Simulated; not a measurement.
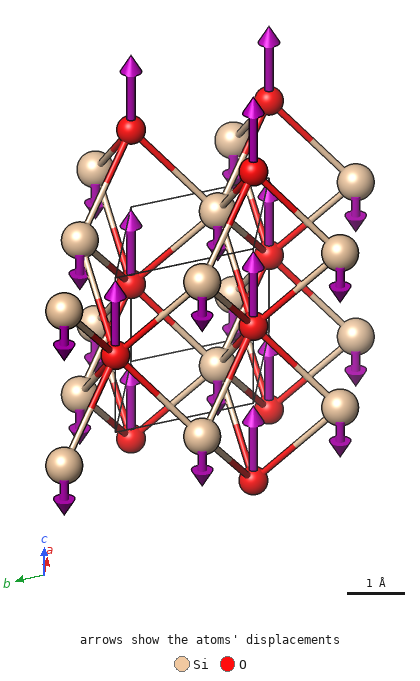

The lowest optical mode of crystalline SiO (a generated structure), space group P-6m2 (No. 187), at the zone centre. The purple arrows are the displacements of the atoms (eigenvector over the root of the mass), of arbitrary overall length and sign. Style: ball-and-stick. Shown: the cell of the calculation, from a free direction.

Theory: DFT PBEsol, scalar-relativistic, plane waves, PAW. Set-up: plane-wave cutoff 420 eV; k-point mesh 18 × 18 × 16; occupations fermi dirac; smearing width 0.15 eV; no spin polarisation.

The frequencies depend somewhat on the k-mesh and the smearing.

Is this crystal at a minimum with respect to the drawn distortion?

Answer. No. This is the A₂″ mode at 62.1i meV, the lowest optical level, infrared-active by symmetry. The O sublattice moves against the Si sublattice, along c; the kinetic energy is shared as O 64 %, Si 36 %. In this calculation the crystal has no gap, so free carriers would screen its infrared response. The frequency is imaginary, so the structure is unstable against this distortion. Freezing in the drawn pattern lowers the space group from P-6m2 to P3m1 (No. 156). In all, 2 levels are unstable: A₂″ 501i cm⁻¹, E′ 293i cm⁻¹.

Cost: the PBEsol phonon run behind this needed 10 min of wall time on 2 threads of Intel Xeon 6975P-C (Granite Rapids), with a peak memory of 2.4 GiB. Launch command: `dft run input.yaml --threads 2 --pin off --max-ram 7168MiB --backend cpu --events-out ev --progress --plain --runs-dir out`. The host was shared, so the time is rough. The program was a development build.
